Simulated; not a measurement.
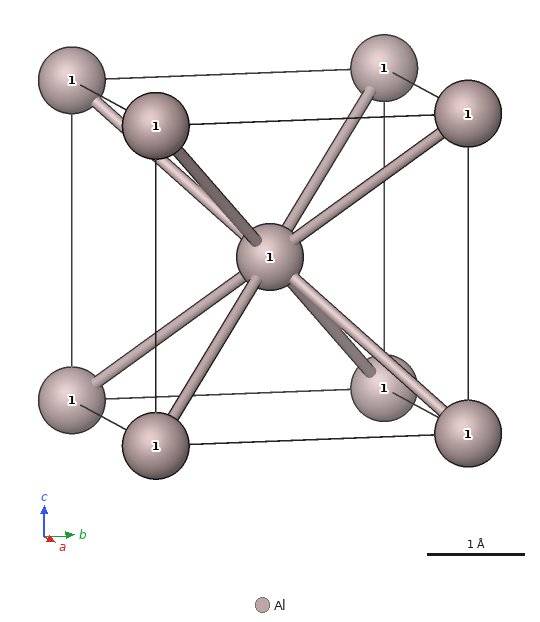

**Figure 1.** The input geometry (ball-and-stick view of the cell 2 times as large as that of the calculation, set on its symmetry axes, seen slightly off an axis; atoms are numbered from 1 in the order of the input). Near neighbours in the crystal (not all of them lie inside the picture): Al has 8 Al at 2.91 Å.

## Single-point calculation of Al

- system: Al (Im-3m, 1 atom in the cell)
- method: DFT, BLYP, plane waves (420 eV) with PAW, scalar-relativistic, no spin polarisation

It belongs to a series of runs on one base structure; here: volume × 1.04. Figures and captions count atoms from 1; the log counts them from 0 in places.

What the program printed
```
Engine: dft, aarch64-unknown-linux-gnu
Pseudopotentials: kind: paw
Pseudopotential: Al, paw, valence charge 3, recommended cutoff 420 eV (normal), [file]
Functional definition: BLYP
  parameter beta = 0.0042
  parameter a = 0.04918
  parameter b = 0.132
  parameter c = 0.2533
  parameter d = 0.349
  exchange = b88_x(beta = beta)
  correlation = lyp_c(a = a, b = b, c = c, d = d)
Crystal: 1 atoms, lattice volume = 18.917 Å³
Basis set: ecut = 420 eV, 369 PW (Γ), exchange–correlation on 40×40×40 points (8 copies of the dense FFT grid, shifted against one another)
Bands: 6, of which v1, the nominal top of the filled ones, is band 2 counted from 1 (1 counted from 0)
Symmetry: 48 space group operations
Space group: Im-3m (ITA 229), of the structure as read, at distance tolerance 2.7e-5 Å
k-points: 120 of 3375
Non-local potential: Al, projectors of the file, l = 0: 2, l = 1: 2, l = 2: 1
PAW form: soft (Blöchl's): semilocal exchange-correlation on the pseudo side does not see the compensation charge
PAW frozen core: Al, regenerated for the run's functional, and the local potential with it (the file was generated under x = pbe(κ = 0.804, μ = 0.2195149727645171), c = pbe(β = 0.06672455060314922))
PAW one-centre angular grid: Al, 110 points (default); XC on 64 Gauss nodes
Initial density: superposition of atomic densities (neutral atoms: chi_scale 0, normalization atom), corrected by the library's trained network
Initial wavefunctions: pseudopotential atomic-orbital guess
Functional: x = b88, c = lyp
SCF iter   1: F=—  HF=-540.423244 eV  |F-HF|=—  |Δ(HF+E_count)|=         —  Δρ=4.68e-3  dr2=4.82e-3  ethr=1.77e-3  ⟨swp⟩=4.9  Hψ=6552  notcnv=0
preconditioner: auto → none  [metal: Δε(μ)=0.080 eV  Ē_g=12.039 eV  σ=0.100 eV  W_gap=0.19  n_scr=0 (ndim 8)  ℏωp=14.8 eV  f_vac=0.000  D(μ)=0.48/eV (n_scr^D=0)]
SCF iter   2: F=—  HF=-540.422683 eV  |F-HF|=—  |Δ(HF+E_count)|=   5.61e-4  Δρ=2.25e-3  dr2=1.09e-3  ethr=1.61e-4  ⟨swp⟩=1.0  Hψ=1680  notcnv=0
SCF iter   3: F=—  HF=-540.422631 eV  |F-HF|=—  |Δ(HF+E_count)|=   5.26e-5  Δρ=9.43e-5  dr2=1.15e-6  ethr=3.64e-5  ⟨swp⟩=2.0  Hψ=882  notcnv=0
SCF iter   4: F=—  HF=-540.422637 eV  |F-HF|=—  |Δ(HF+E_count)|=   6.05e-6  Δρ=1.00e-5  dr2=1.08e-8  ethr=3.84e-8  ⟨swp⟩=2.0  Hψ=895  notcnv=0
iter 5 did not close the SCF: its close was put off for the readings that it lacked (scf_convergence_deferred on its scf_iter line)
SCF iter   5: F=-540.422637 eV  HF=-540.422637 eV  |F-HF|=7.21e-11  |Δ(HF+E_count)|=   3.44e-8  Δρ=5.37e-7  dr2=3.21e-11  ethr=3.61e-10  ⟨swp⟩=2.0  Hψ=904  notcnv=0
SCF iter   6: F=-540.422637 eV  HF=-540.422637 eV  |F-HF|=2.27e-13  |Δ(HF+E_count)|=  7.78e-11  Δρ=3.23e-8  dr2=1.20e-13  ethr=1.07e-12  ⟨swp⟩=3.8  Hψ=2745  notcnv=0
SCF 1 converged in 6 iterations: F = -540.422637 eV  dr2 = 1.20e-13
  greatest PAW one-centre occupation: 0.487 electrons in one spin orbital (limit 2), on the Al atom at site 0 (counted from 0), in its partial waves of l = 0
```

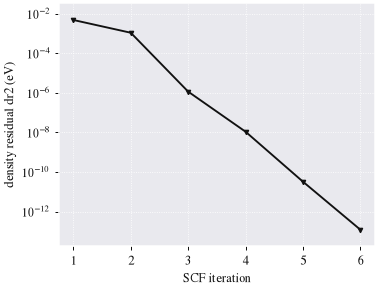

**Figure 2.** Convergence of the self-consistent field: density residual dr2 against the SCF iteration. The residual falls at every step.

```
SCF converged after 6 iterations
Free energy (F): -540.422637 eV
Harris-Foulkes:  -540.422637 eV  (|F-HF|=2.27e-13)
Internal energy: -540.407061 eV  (E = F + TS)
E sigma→0 (E₀):  -540.414849 eV
Entropy (-TS):   -0.015576 eV (-15.576 meV/atom)
Fermi energy:    7.001977 eV
--- Per-component energies (eV) ---
  E_band       = 9.047252
  E_kinetic    = 20.923600
  E_local      = 6.954230  (includes V_loc(G=0)·N_el)
  E_nonlocal   = 11.237261
  E_hartree    = 0.085120
  E_xc         = -37.657158
  E_vxc        = -26.317666  (∫ρ·V_xc dr)
  E_paw        = -471.717571  (= ΣΔE_a)
  E_vpaw       = -3.920410  (= ΣTr[D̂ρ^β])
  E_aug_tail   = -0.000003  (compensation charges beyond the density's cutoff)
  E_ewald      = -70.244608
  E_core_change = 0.012067  (= ΣΔE_core)
  E_smearing   = -0.015576  (= −TS)
  E_closure    = 0.000000  (closes the sum)
  Σ components = -540.422637   (vs F -540.422637, Δ=0.00e0)
--- Stress (GPa, compression-positive) ---
       -1.708681      -0.000000      -0.000000
       -0.000000      -1.708681      -0.000000
        0.000000      -0.000000      -1.708681
  P = ⅓ Tr σ = -1.7087 GPa (-17.087 kbar)
--- Band table (eV; the first three rows and the last of 120) ---
  k-point 0: bands = ["-3.1406", "19.2894", "19.2894", "19.2894", "19.5458", "19.5458"]
  k-point 1: bands = ["-3.0241", "17.5783", "18.0696", "18.8797", "19.2928", "20.4620"]
  k-point 2: bands = ["-2.6751", "15.2248", "16.9233", "18.0079", "18.6610", "20.0726"]
  k-point 119: bands = ["7.7494", "8.7007", "8.7007", "10.4921", "10.7012", "11.5594"]
```

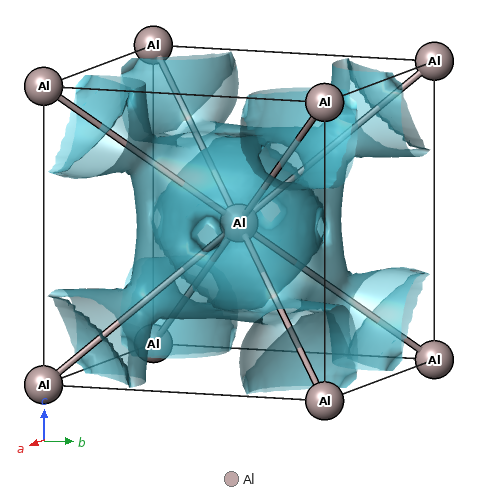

**Figure 3.** Isosurface of the electron localisation function at 0.6 (cyan), seen slightly off an axis. Only the valence region is drawn (cores and ρ < 0.01 e/Å³ removed). Sticks mark near contacts. The outline is the cell set on symmetry axes. The fields are those of the smooth PAW valence density.

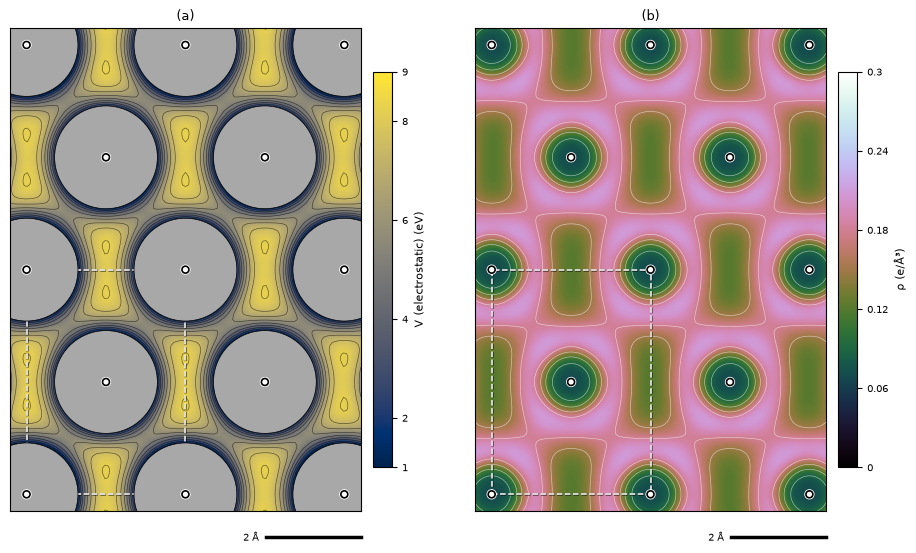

**Figure 4.** (a) electrostatic potential energy of an electron; (b) valence electron density on the (11̄0) plane of the conventional cell. Circles mark the nuclei in the plane (Al). Grey discs, where drawn, cover atomic cores. The section cuts through Al sites. Al–Al (2.91 Å): ρ at the midpoint is about 0.18 e/Å³. Away from the nuclei the density in this plane falls to 0.12 e/Å³ at its lowest. Outside the cores the potential energy rises away from the atoms and is highest about 1.7 Å from the nearest atoms; outside the discs it spans about 7 eV, and its zero is arbitrary.

This output came from the following input.

The input
```yaml
crystal:
  lattice:
    - [-1.6785382339, 1.6785382339, 1.6785382339]
    - [1.6785382339, -1.6785382339, 1.6785382339]
    - [1.6785382339, 1.6785382339, -1.6785382339]
  atoms:
    - { symbol: Al, position: [0.0, 0.0, 0.0] }
hamiltonian:
  xc: blyp
  pseudopotentials:
    kind: paw
    paw:
      Al: "pseudopotentials/Al.paw"
basis:
  ecutwfc: 420
  fft_grid_basis: typed
kpoints:
  mp_grid: { grid: [15, 15, 15], shift: [0, 0, 0] }
magnetization:
  spin_polarized: false
scf:
  occupations: { method: fermi_dirac, width: 0.1 }
  lower_state_search: "off"
output:
  stress: true
  write_density: true
  write_potential: true
  elf: true
  volumetric_format: npy
```

Run as:
```bash
dft run input.yaml --threads 2 --pin off --max-ram 5120MiB --backend cpu --events-out ev --progress --plain --runs-dir out
```

Key numbers

```csv
quantity,value
outcome,converged
space group (tolerance 0.01 Å),Im-3m (229)
electrons treated,3
free energy,−540.4226 eV
Fermi energy,7.002 eV
pressure,−1.71 GPa
hardware,"2 threads of Arm Neoverse V1, 112 GiB of memory available, shared host"
wall time,0.9 s (CPU time 1.5 s)
peak memory,0.25 GiB
```
